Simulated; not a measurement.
**SiO$_{2}$: a changed input and its effect**

System: SiO$_{2}$ (3 atoms in the cell).
Method of run A: DFT, PBE, dispersion d3bj, plane waves, PAW, no spin polarisation.

The structure was made by a generator, so it may or may not be a known phase. Text and figures count atoms from 1; the logs count them from 0 in places.

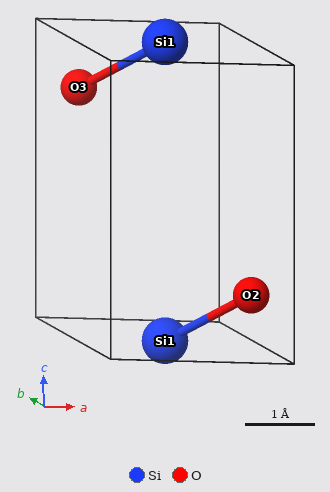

Fig. 1: The structure (ball-and-stick view of the cell of the calculation, seen slightly off an axis; atoms are numbered from 1 in the order of the input). Near neighbours in the crystal (not all of them lie inside the picture): Si has 6 O at 1.80 Å; O has 3 Si at 1.80 Å.

**The input, run A**
```yaml
crystal:
  lattice:
    - [2.681150525, -0.0152197452, -8.7364e-06]
    - [-1.3273945524, 2.3295546149, 1.58461e-05]
    - [-1.51526e-05, 2.00863e-05, 4.4770121345]
  atoms:
    - { symbol: Si, position: [0.5, 0.5, 0.0] }
    - { symbol: O, position: [0.833333912, 0.1666632304, 0.2044362877] }
    - { symbol: O, position: [0.166666088, 0.8333367696, 0.7955637123] }
basis:
  ecutwfc: 420
kpoints:
  mp_grid: { grid: [10, 10, 6] }
hamiltonian:
  xc: pbe
  dispersion: d3bj
scf:
  occupations: { method: gaussian, width: 0.02 }
  algorithm: density_mixing
output:
  forces: true
  eigenvalues: true
  stress: true
```

Launched with:
```bash
dft run input.yaml --threads 1 --pin off --max-ram 2560MiB --backend cpu --events-out ev --progress --plain --runs-dir out
```

Hardware: 1 thread of Intel Xeon (Granite Rapids), 192 GiB of memory available, shared host.

**Output, shortened to warnings, some set-up lines, iterations and results (run A)**
```
Warning: the atoms were moved onto the symmetric positions of the space group found under crystal.symmetry.tolerance 1.0e-5 (fractional; no operation is sought that the atoms, as they stand in a round, miss by more than twice it, and no atom is moved by as much as it), and the run uses the moved positions. Before a round's move an operation carried an atom to 7.66e-6 Å from where it should land, …
Warning: 8 symmetry operations that the atoms keep within the bar at which the run's group was sought (crystal.symmetry.tolerance 1.0e-5, or twice it) were not taken beside the 4 unitary ones that the detection took (of a slab, those that keep its plane). If the more symmetric cell is meant, write the vectors of crystal.lattice to more decimals, or, with the positions in fractional coordinates, …
Basis set: ecut = 420 eV, 549 PW (Γ), exchange–correlation on 36×36×60 points (8 copies of the dense FFT grid, shifted against one another)
Symmetry: 4 space group operations
k-points: 172 of 600
Initial density: superposition of atomic densities (neutral atoms: chi_scale 0, normalization atom), corrected by the library's trained network
[...]
SCF iter   1: F=—  HF=-1773.668048 eV  |F-HF|=—  |Δ(HF+E_count)|=         —  Δρ=2.61e-3  dr2=1.50e-3  ethr=1.77e-3  ⟨swp⟩=6.6  Hψ=15326  notcnv=0
SCF iter   2: F=—  HF=-1773.668663 eV  |F-HF|=—  |Δ(HF+E_count)|=   6.14e-4  Δρ=1.18e-3  dr2=1.71e-4  ethr=9.36e-6  ⟨swp⟩=2.0  Hψ=5444  notcnv=0
SCF iter   3: F=—  HF=-1773.668802 eV  |F-HF|=—  |Δ(HF+E_count)|=   1.39e-4  Δρ=6.03e-4  dr2=3.33e-5  ethr=1.07e-6  ⟨swp⟩=2.2  Hψ=3376  notcnv=0
SCF iter   4: F=—  HF=-1773.668863 eV  |F-HF|=—  |Δ(HF+E_count)|=   6.12e-5  Δρ=1.95e-4  dr2=6.31e-6  ethr=2.08e-7  ⟨swp⟩=2.0  Hψ=3191  notcnv=0
SCF iter   5: F=—  HF=-1773.668866 eV  |F-HF|=—  |Δ(HF+E_count)|=   2.42e-6  Δρ=2.97e-5  dr2=1.30e-7  ethr=3.94e-8  ⟨swp⟩=2.1  Hψ=3118  notcnv=0
SCF iter   6: F=-1773.668866 eV  HF=-1773.668866 eV  |F-HF|=4.39e-9  |Δ(HF+E_count)|=   1.30e-7  Δρ=4.39e-6  dr2=8.08e-9  ethr=6.25e-10  ⟨swp⟩=6.4  Hψ=11038  notcnv=0
SCF 1 converged in 6 iterations: F = -1773.668866 eV  dr2 = 8.08e-9
SCF converged after 6 iterations
Free energy (F): -1773.668866 eV
Harris-Foulkes:  -1773.668866 eV  (|F-HF|=4.39e-9)
Internal energy: -1773.668866 eV  (E = F + TS)
E sigma→0 (E₀):  -1773.668866 eV
Fermi energy:    9.670010 eV
--- Per-component energies (eV) ---
  E_band       = -13.140177
  E_kinetic    = 405.509604
  E_local      = -815.249243  (includes V_loc(G=0)·N_el)
  E_nonlocal   = 118.071824
  E_hartree    = 296.859258
  E_xc         = -206.162036
  E_vxc        = -239.925990  (∫ρ·V_xc dr)
  E_paw        = -829.974977  (= ΣΔE_a)
  E_vpaw       = -75.269573  (= ΣTr[D̂ρ^β])
  E_aug_tail   = 0.005037  (compensation charges beyond the density's cutoff)
  E_ewald      = -742.148182
  E_disp       = -0.580151  (pairwise vdW)
  E_smearing   = -0.000000  (= −TS)
  E_closure    = -0.000000  (closes the sum)
  Σ components = -1773.668866   (vs F -1773.668866, Δ=0.00e0)
--- Forces (eV/Å), atoms counted from 1 ---
  atom   1  Si     0.00000000    -0.00000000     0.00000000
  atom   2  O      0.00000001    -0.00000001    -0.00039260
  atom   3  O     -0.00000001     0.00000001     0.00039260
  max |Σ_I F_I| component: 0.00e0 eV/Å
--- Stress (GPa, compression-positive) ---
        1.454745      -0.000041       0.000096
       -0.000041       1.454700      -0.000056
        0.000095      -0.000056       1.441661
  P = ⅓ Tr σ = 1.4504 GPa (14.504 kbar)
```

For run B the input was changed thus:
```diff
-    - [2.681150525, -0.0152197452, -8.7364e-06]
-    - [-1.3273945524, 2.3295546149, 1.58461e-05]
-    - [-1.51526e-05, 2.00863e-05, 4.4770121345]
+    - [2.6737376379, -0.0151776431, 6.88e-07]
+    - [-1.3237245332, 2.3231135739, -3.57e-08]
+    - [1.01e-08, -1.2388e-06, 4.3626387279]
-    - { symbol: O, position: [0.833333912, 0.1666632304, 0.2044362877] }
-    - { symbol: O, position: [0.166666088, 0.8333367696, 0.7955637123] }
+    - { symbol: O, position: [0.8333332739, 0.1666667261, 0.2096586278] }
+    - { symbol: O, position: [0.1666667261, 0.8333332739, 0.7903413722] }
-  algorithm: density_mixing
+  eigensolver: { kind: davidson }
```

What does this change do to the results?

With the same functional and potentials, run B lies 4.4 meV per atom higher. The gap on the mesh goes from 6.16 to 6.20 eV. The pressure goes from 1.45 to 3.63 GPa. The volume per atom goes from 9.29 to 9.00 Å³. The number of SCF iterations is the same. The irreducible k-points go from 172 to 72.

**Output, shortened to warnings, some set-up lines, iterations and results (run B)**
```
Warning: the atoms were moved onto the symmetric positions of the space group found under crystal.symmetry.tolerance 1.0e-5 (fractional; no operation is sought that the atoms, as they stand in a round, miss by more than twice it, and no atom is moved by as much as it), and the run uses the moved positions. Before a round's move an operation carried an atom to 4.77e-7 Å from where it should land, …
Basis set: ecut = 420 eV, 549 PW (Γ), exchange–correlation on 36×36×60 points (8 copies of the dense FFT grid, shifted against one another)
Symmetry: 12 space group operations
k-points: 72 of 600
Initial density: superposition of atomic densities (neutral atoms: chi_scale 0, normalization atom), corrected by the library's trained network
[...]
SCF iter   1: F=—  HF=-1773.655120 eV  |F-HF|=—  |Δ(HF+E_count)|=         —  Δρ=2.66e-3  dr2=1.06e-3  ethr=1.77e-3  ⟨swp⟩=8.2  Hψ=4305  notcnv=0
SCF iter   2: F=—  HF=-1773.655447 eV  |F-HF|=—  |Δ(HF+E_count)|=   3.27e-4  Δρ=1.27e-3  dr2=1.38e-4  ethr=6.63e-6  ⟨swp⟩=4.3  Hψ=2612  notcnv=0  defer=79
SCF iter   3: F=—  HF=-1773.655623 eV  |F-HF|=—  |Δ(HF+E_count)|=   1.76e-4  Δρ=3.78e-4  dr2=1.61e-5  ethr=8.63e-7  ⟨swp⟩=3.0  Hψ=1615  notcnv=0  defer=9
SCF iter   4: F=—  HF=-1773.655686 eV  |F-HF|=—  |Δ(HF+E_count)|=   6.29e-5  Δρ=1.12e-4  dr2=2.02e-6  ethr=1.01e-7  ⟨swp⟩=3.0  Hψ=1974  notcnv=0  defer=1
SCF iter   5: F=-1773.655686 eV  HF=-1773.655686 eV  |F-HF|=7.16e-8  |Δ(HF+E_count)|=   2.09e-8  Δρ=2.65e-5  dr2=6.14e-8  ethr=3.75e-10  ⟨swp⟩=2.9  Hψ=3233  notcnv=0
SCF iter   6: F=-1773.655686 eV  HF=-1773.655686 eV  |F-HF|=4.97e-10  |Δ(HF+E_count)|=   8.44e-8  Δρ=2.33e-6  dr2=6.79e-10  ethr=3.75e-10  ⟨swp⟩=3.0  Hψ=1773  notcnv=0
SCF 1 converged in 6 iterations: F = -1773.655686 eV  dr2 = 6.79e-10
  Residual-converged pass: ⟨swp⟩=3.0  Hψ=1544  notcnv=0  max |occ|·‖R‖ = 6.6e-6 eV (tolerance 6.7e-6 eV)  dr2=7.54e-10  dr2_onsite=4.88e-11  max |Δocc| = 0.0e0
SCF converged after 6 iterations
Free energy (F): -1773.655686 eV
Harris-Foulkes:  -1773.655686 eV  (|F-HF|=4.97e-10)
Internal energy: -1773.655686 eV  (E = F + TS)
E sigma→0 (E₀):  -1773.655686 eV
Fermi energy:    10.230972 eV
--- Per-component energies (eV) ---
  E_band       = -6.074414
  E_kinetic    = 406.188572
  E_local      = -777.665471  (includes V_loc(G=0)·N_el)
  E_nonlocal   = 118.186234
  E_hartree    = 281.378607
  E_xc         = -206.350724
  E_vxc        = -240.180553  (∫ρ·V_xc dr)
  E_paw        = -830.062321  (= ΣΔE_a)
  E_vpaw       = -75.365786  (= ΣTr[D̂ρ^β])
  E_aug_tail   = 0.005057  (compensation charges beyond the density's cutoff)
  E_ewald      = -764.734598
  E_disp       = -0.601042  (pairwise vdW)
  E_smearing   = -0.000000  (= −TS)
  E_closure    = 0.000000  (closes the sum)
  Σ components = -1773.655686   (vs F -1773.655686, Δ=0.00e0)
--- Forces (eV/Å), atoms counted from 1 ---
  atom   1  Si     0.00000000     0.00000000     0.00000000
  atom   2  O     -0.00000000    -0.00000000     0.00449402
  atom   3  O      0.00000000     0.00000000    -0.00449402
  max |Σ_I F_I| component: 1.85e-17 eV/Å
--- Stress (GPa, compression-positive) ---
        3.674732      -0.000000       0.000000
       -0.000000       3.674732       0.000000
        0.000000       0.000000       3.547792
  P = ⅓ Tr σ = 3.6324 GPa (36.324 kbar)
```

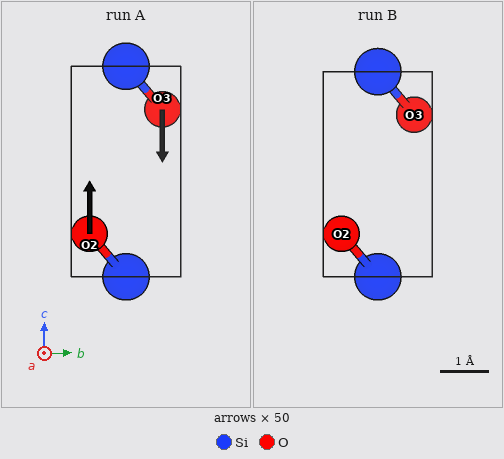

Fig. 2: The two input geometries at one scale (ball-and-stick view of the cell of the calculation, along the a axis). The black arrows on the first give the shifts of the atoms relative to the cell, with their mean removed, magnified 50 times. The largest moves relative to the cell, 0.023 Å, are those of O atoms. Si stays in place. (The mean shift of all atoms is removed.) Cell: a = b 2.681 → 2.674 Å (−0.3 %), c 4.477 → 4.363 Å (−2.6 %). Volume −3.1 %.

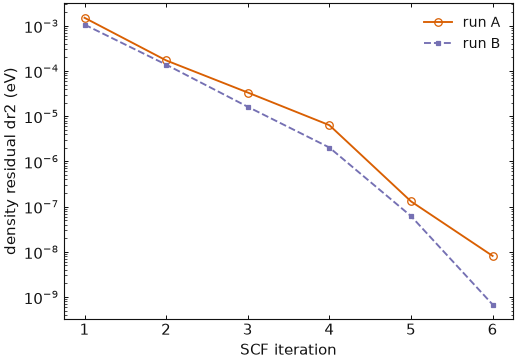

Fig. 3: Convergence of the two runs: density residual dr2 against the SCF iteration. Run A takes 6 iterations in all, and run B takes 6.

**The two runs side by side**

```csv
quantity,run A,run B
outcome,converged,converged
free energy per atom (eV),−591.2230,−591.2186
gap on the mesh (eV),6.16,6.20
pressure (GPa),1.45,3.63
volume per atom (Å³),9.29,9.00
largest force (eV/Å),0.000,0.004
SCF iterations,6,6
irreducible k-points,172,72
plane waves at Γ,549,549
wall time (shared host),1.7 s,1.2 s
```

For run A: Warnings: near-symmetries of the structure were not used; the structure was made exactly symmetric. For run B: Warnings: the structure was made exactly symmetric.
